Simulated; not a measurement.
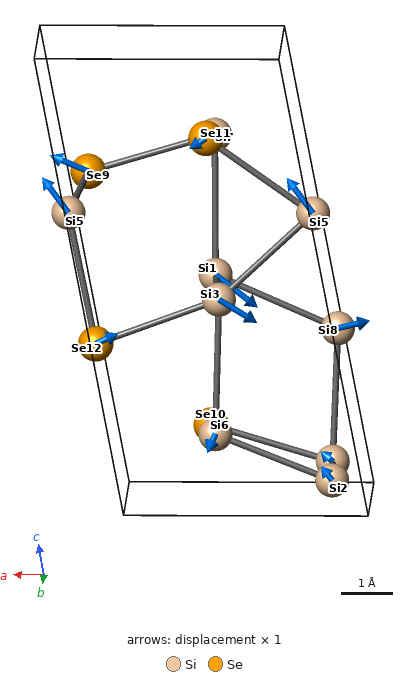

A relaxation of crystalline Si2Se (a generated structure, set up in P1) (coarse preliminary run). The starting structure is drawn; blue arrows show the displacements (the part carried along by the change of the cell is left out), at their true length.

Style: ball-and-stick. Shown: the cell of the calculation, from a free direction.

Theory: DFT PBE, scalar-relativistic, plane waves, PAW.

Input
```yaml
crystal:
  lattice:
    - [4.8534401829, 0.0, 0.0]
    - [0.0038032575, 5.1836510416, 0.0]
    - [1.7732750319, 0.0191758676, 9.1286542339]
  atoms:
    - { symbol: Si, position: [0.4682304793, 0.2508893357, 0.4728071889] }
    - { symbol: Si, position: [0.130992099, 0.7510502215, 0.0596505963] }
    - { symbol: Si, position: [0.4498561419, 0.7492889718, 0.4548316358] }
    - { symbol: Si, position: [0.1385011464, 0.2547889018, 0.0646733834] }
    - { symbol: Si, position: [0.9954257465, 0.7496158068, 0.6444764018] }
    - { symbol: Si, position: [0.5717791648, 0.7488612324, 0.1599112803] }
    - { symbol: Si, position: [0.3597206542, 0.2391724848, 0.7790057059] }
    - { symbol: Si, position: [0.0108503594, 0.2477973756, 0.3561918914] }
    - { symbol: Se, position: [0.9060402218, 0.2502869261, 0.6985641013] }
    - { symbol: Se, position: [0.6064908932, 0.2493487049, 0.1432780073] }
    - { symbol: Se, position: [0.3735640512, 0.7504827476, 0.8084687628] }
    - { symbol: Se, position: [0.9885490424, 0.7584172909, 0.3581410446] }
basis:
  ecutwfc: 420
kpoints:
  mp_grid: { grid: [4, 4, 2] }
hamiltonian:
  xc: pbe
scf:
  occupations: { method: gaussian, width: 0.1 }
  lower_state_search: "off"
output:
  forces: true
  stress: true
  eigenvalues: true
relax:
  adjacent_minimum: "off"
  f_tol: 0.04
  max_steps: 70
  cell: { stress_tol: 0.4 }
```

Launched with:
```bash
dft run input.yaml --threads 1 --pin off --max-ram 2560MiB --backend cpu --events-out ev --progress --plain --runs-dir out
```

> What happened in the run?

The atom that moves furthest relative to the cell is Si1 (1.06 Å along [−2 0 −1]). By element the largest moves are Si 1.06 Å, Se 0.84 Å. The volume changes by +0.2 %, with a 4.853 → 5.160 Å (+6.3 %), b 5.184 → 5.334 Å (+2.9 %), c 9.299 → 9.638 Å (+3.6 %), β 79.0° → 60.2°, γ 90.0° → 89.4°. Some distances before and after: Se11–Se12 4.656 → 3.236 Å, Si1–Si7 2.796 → 3.889 Å, Si5–Se12 2.670 → 3.668 Å, Se9–Se10 4.114 → 3.229 Å. Bond angles that change, for instance: Si5–Si3–Se12 157.0° → 93.5°, Si5–Si3–Si6 134.3° → 173.8°, Si8–Si1–Si8 132.6° → 166.0°. The space group stays P1 (No. 1). The energy falls by 118 meV per atom in 16 accepted moves (21 points after the start). The largest force component goes from 0.54 to 0.03 eV/Å. Pressure: 0.33 GPa at the start and −0.23 GPa at the end. The line search rejected the trial steps at points 9, 14, 16 of the run, counted from 0. At 2 points the geometry stayed and the basis and grid were re-selected for the new cell (energy shift of 1.5 meV per atom at most each time).

The PBE cell relaxation behind this (12 atoms in its input) needed 4.6 min of wall time on one thread of Intel Xeon 6975P-C (Granite Rapids), with a peak memory of 0.6 GiB. The host was shared, so the time is rough. The program was a development build.
